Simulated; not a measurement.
Run report: V, single-point calculation

V (P6₃/mmc, 4 atoms in the cell), computed with DFT, LDA (PW92), plane waves (420 eV) with PAW, scalar-relativistic, no spin polarisation.

It belongs to a series of runs on one base structure; here: volume × 1.0.

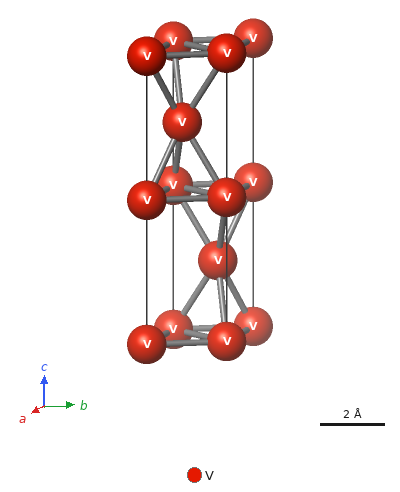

Fig. 1: The input geometry (ball-and-stick view of the cell of the calculation, seen slightly off an axis).

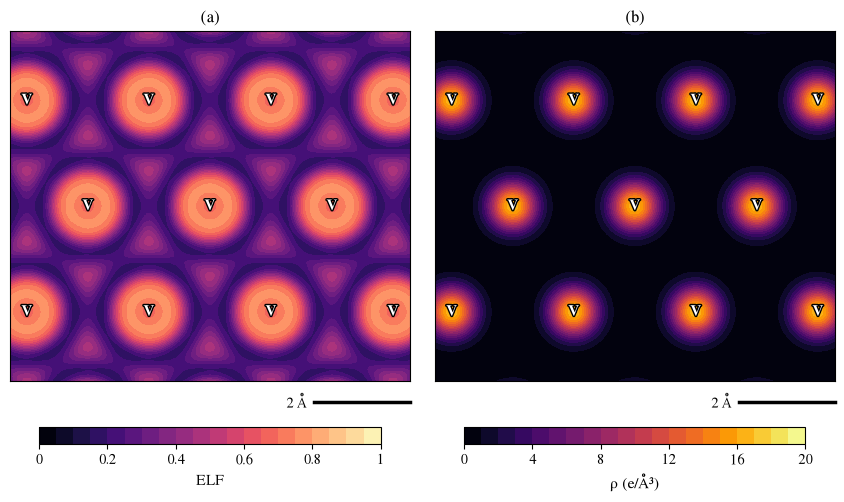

Fig. 2: (a) electron localisation function; (b) valence charge density (pseudo) on the (001) plane of the conventional cell. Atoms in the plane: V. V–V (2.54 Å): ρ at the midpoint is about 0.33 e/Å³; the ELF is about 0.25 at the midpoint; no localised pair between them. Away from the nuclei the density in this plane falls to 0.31 e/Å³ at its lowest. The strong features right at V lie inside the PAW spheres (semicore, d or f shells) and say nothing about bonding. The fields are those of the smooth PAW valence density.

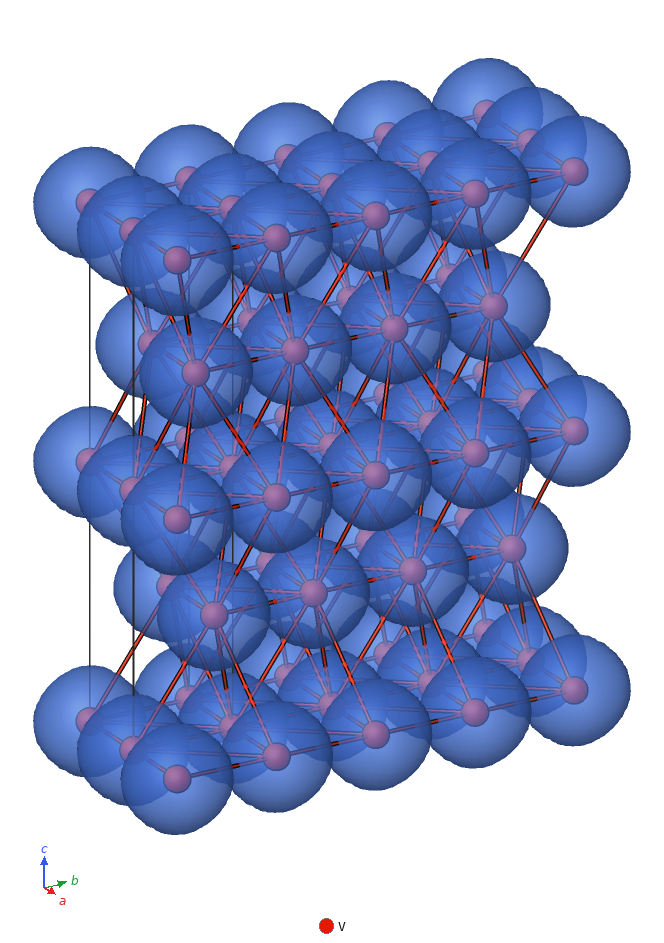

Fig. 3: Isosurface of the valence pseudo-density at 0.5 e/Å³ (blue), seen slightly off an axis. Sticks mark near contacts. The outline is the cell set on symmetry axes. At this value the density breaks into separate islands; it holds about 80 % of the electrons treated as valence (semicore included). It is pinched off along the V–V (2.54 Å) and V–V (2.73 Å) contacts. On the grid the lowest density along these lines, outside the cores, is 0.33 e/Å³ (V–V, 2.54 Å) and 0.26 e/Å³ (V–V, 2.73 Å).

The input and output of the run follow.

The input:
```yaml
crystal:
  lattice:
    - [2.5446247065, 0.0, 0.0]
    - [-1.2723123532, 2.2037096389, 0.0]
    - [0.0, 0.0, 9.206169231]
  atoms:
    - { symbol: V, position: [1.0, 1.0, 0.0] }
    - { symbol: V, position: [1.0, 0.0, 0.5] }
    - { symbol: V, position: [0.3333333333, 0.6666666667, 0.25] }
    - { symbol: V, position: [0.6666666667, 0.3333333333, 0.75] }
hamiltonian:
  xc: lda
  pseudopotentials:
    kind: paw
    paw:
      V: "pseudopotentials/V.paw"
basis:
  ecutwfc: 420
  fft_grid_basis: typed
kpoints:
  mp_grid: { grid: [16, 16, 4], shift: [0, 0, 0] }
magnetization:
  spin_polarized: false
scf:
  occupations: { method: fermi_dirac, width: 0.1 }
  lower_state_search: "off"
output:
  stress: true
  write_density: true
  write_potential: true
  elf: true
  volumetric_format: npy
```

Command:
```bash
dft run input.yaml --threads 2 --pin off --max-ram 5120MiB --backend cpu --events-out ev --progress --plain --runs-dir out
```

Log:
```
Warning: [file] the record states the generating functional pbe (its physics header spells it `PBE`), which answers neither for hamiltonian.xc's functional nor for the lda family's — results may be inconsistent (PPs are generated against a specific XC)
Engine: dft, x86_64-unknown-linux-gnu
Pseudopotentials: kind: paw
Pseudopotential: V, paw, valence charge 13, recommended cutoff 420 eV (normal), [file]
Functional definition: SPW92
  exchange = slater_x
  correlation = pw_c
Crystal: 4 atoms, lattice volume = 51.625 Å³
Basis set: ecut = 420 eV, 1021 PW (Γ)
Bands: 32, of which v1, the nominal top of the filled ones, is band 26 counted from 1 (25 counted from 0)
Symmetry: 24 space group operations
Space group: P63/mmc (ITA 194), of the structure as read, at distance tolerance 3.7e-5 Å
k-points: 90 of 1024
Non-local potential: V, projectors of the file, l = 0: 3, l = 1: 2, l = 2: 3, l = 3: 1
PAW form: soft (Blöchl's): semilocal exchange-correlation on the pseudo side does not see the compensation charge
PAW frozen core: V, regenerated for the run's functional, and the local potential with it (the file was generated under x = pbe(κ = 0.804, μ = 0.2195149727645171), c = pbe(β = 0.06672455060314922))
PAW one-centre angular grid: V, 590 points (default); XC on 64 Gauss nodes
Initial density: superposition of atomic densities (neutral atoms: chi_scale 0, normalization atom), corrected by the library's trained network
Initial wavefunctions: pseudopotential atomic-orbital guess
Functional: x = slater, c = lda
SCF iter   1: F=—  HF=-11440.864784 eV  |F-HF|=—  |Δ(HF+E_count)|=         —  Δρ=9.02e-3  dr2=5.43e-2  ethr=1.77e-3  ⟨swp⟩=3.5  Hψ=19835  notcnv=0
automatic band count: the SCF goes on with 38 bands, as 32 were too few: the levels above may hold too much charge
preconditioner: auto → none  [metal: Δε(μ)=0.006 eV  Ē_g=4.153 eV  σ=0.100 eV  W_gap=0.02  n_scr=8 (ndim 8)  ℏωp=23.1 eV  f_vac=0.000  D(μ)=6.26/eV (n_scr^D=78)  sad-step TF]
SCF iter   2: F=—  HF=-11440.863757 eV  |F-HF|=—  |Δ(HF+E_count)|=   1.03e-3  Δρ=6.90e-3  dr2=4.00e-2  ethr=1.05e-4  ⟨swp⟩=1.0  Hψ=4140  notcnv=0  defer=1
SCF iter   3: F=—  HF=-11440.861843 eV  |F-HF|=—  |Δ(HF+E_count)|=   1.91e-3  Δρ=1.45e-3  dr2=1.82e-3  ethr=7.70e-5  ⟨swp⟩=1.0  Hψ=3357  notcnv=0  defer=1
SCF iter   4: F=—  HF=-11440.861737 eV  |F-HF|=—  |Δ(HF+E_count)|=   1.07e-4  Δρ=5.08e-4  dr2=9.10e-5  ethr=3.50e-6  ⟨swp⟩=2.0  Hψ=4007  notcnv=0  defer=1
SCF iter   5: F=—  HF=-11440.861706 eV  |F-HF|=—  |Δ(HF+E_count)|=   3.06e-5  Δρ=6.23e-5  dr2=2.98e-6  ethr=1.75e-7  ⟨swp⟩=2.8  Hψ=6379  notcnv=0  defer=1
SCF iter   6: F=—  HF=-11440.861706 eV  |F-HF|=—  |Δ(HF+E_count)|=   3.01e-7  Δρ=1.51e-5  dr2=2.97e-7  ethr=5.72e-9  ⟨swp⟩=2.5  Hψ=5046  notcnv=0  defer=1
SCF iter   7: F=-11440.861706 eV  HF=-11440.861706 eV  |F-HF|=4.62e-9  |Δ(HF+E_count)|=   5.58e-8  Δρ=4.01e-6  dr2=5.95e-9  ethr=1.92e-10  ⟨swp⟩=7.5  Hψ=15498  notcnv=0
SCF 1 converged in 7 iterations: F = -11440.861706 eV  dr2 = 5.95e-9
  greatest PAW one-centre occupation: 1.000 electrons in one spin orbital (limit 2), on the V atom at site 1 (counted from 0), in its partial waves of l = 0
SCF converged after 7 iterations
Free energy (F): -11440.861706 eV
Harris-Foulkes:  -11440.861706 eV  (|F-HF|=4.62e-9)
Internal energy: -11440.658239 eV  (E = F + TS)
E sigma→0 (E₀):  -11440.759972 eV
Entropy (-TS):   -0.203466 eV (-50.867 meV/atom)
Fermi energy:    17.367500 eV
--- Per-component energies (eV) ---
  E_band       = -535.859464
  E_kinetic    = 1351.322340
  E_local      = -3497.108644  (includes V_loc(G=0)·N_el)
  E_nonlocal   = -160.622977
  E_hartree    = 1614.809235
  E_xc         = -519.177940
  E_vxc        = -661.946577  (∫ρ·V_xc dr)
  E_paw        = -4248.115886  (= ΣΔE_a)
  E_vpaw       = -797.118409  (= ΣTr[D̂ρ^β])
  E_aug_tail   = 0.000987  (compensation charges beyond the density's cutoff)
  E_ewald      = -5983.149953
  E_core_change = 1.384599  (= ΣΔE_core)
  E_smearing   = -0.203466  (= −TS)
  E_closure    = 0.000000  (closes the sum)
  Σ components = -11440.861706   (vs F -11440.861706, Δ=0.00e0)
--- Stress (GPa, compression-positive) ---
        0.116088      -0.000000       0.000000
       -0.000000       0.116088       0.000000
        0.000000       0.000000      -0.048100
  P = ⅓ Tr σ = 0.0614 GPa (0.614 kbar)
--- Band table (eV; the first three rows and the last of 90) ---
  k-point 0: bands = ["-45.9649", "-45.9063", "-45.8679", "-45.8082", "-20.4678", "-20.0702", "-20.0474", "-19.6341", "-19.4872", "-19.4872", "-19.4661", "-19.4661", "-19.4228", "-19.4228", "-19.4014", "-19.4014", "10.4407", "12.3006", "12.3025", "13.7887", "16.2860", "16.2861", "16.7362", "17.4153", "17.6254", "17.6254", "17.7058", "17.7058", "17.8810", "17.8810", "17.9694", "17.9694", "19.4258", "19.4258", "19.8997", "19.8997", "20.0666", "20.0666"]
  k-point 1: bands = ["-45.9594", "-45.9219", "-45.8522", "-45.8139", "-20.4372", "-20.2174", "-19.8979", "-19.6670", "-19.4848", "-19.4848", "-19.4703", "-19.4703", "-19.4186", "-19.4186", "-19.4039", "-19.4039", "10.5759", "11.5719", "13.0057", "13.7301", "16.3538", "16.3935", "16.6865", "17.1776", "17.6445", "17.6445", "17.7084", "17.7084", "17.8748", "17.8748", "17.9445", "17.9445", "19.4758", "19.4758", "19.7706", "19.7706", "20.2074", "20.2074"]
  k-point 2: bands = ["-45.9439", "-45.9439", "-45.8298", "-45.8298", "-20.3496", "-20.3496", "-19.7601", "-19.7601", "-19.4784", "-19.4784", "-19.4784", "-19.4784", "-19.4104", "-19.4104", "-19.4104", "-19.4104", "10.9676", "10.9676", "13.5000", "13.5000", "16.5551", "16.5551", "16.6951", "16.6951", "17.6866", "17.6866", "17.6866", "17.6866", "17.8947", "17.8947", "17.8947", "17.8947", "19.6042", "19.6042", "19.6042", "19.6042", "20.3955", "20.3955"]
  k-point 89: bands = ["-45.6599", "-45.6599", "-45.6201", "-45.6201", "-20.3343", "-20.3343", "-20.2661", "-20.2661", "-20.1788", "-20.1788", "-20.0991", "-20.0991", "-19.8203", "-19.8203", "-19.7763", "-19.7763", "15.0919", "15.0919", "15.6376", "15.6376", "15.7694", "15.7694", "15.9137", "15.9137", "16.8622", "16.8622", "16.8803", "16.8803", "18.2408", "18.2408", "18.9542", "18.9542", "20.2151", "20.2151", "20.5454", "20.5454", "25.0874", "25.0874"]
```

Key numbers:

- outcome: converged
- space group (tolerance 0.01 Å): P6₃/mmc (194)
- electrons treated: 52
- free energy: −11440.8617 eV
- Fermi energy: 17.368 eV
- pressure: 0.06 GPa
- hardware: 2 threads of AMD EPYC (Zen 5), 176 GiB of memory available, shared host
- wall time: 2.6 s (CPU time 4.7 s)
- peak memory: 0.47 GiB

Remarks:

The program warns: the PAW datasets were made with another functional. The run has no spin polarisation, so a magnetic state may lie lower.
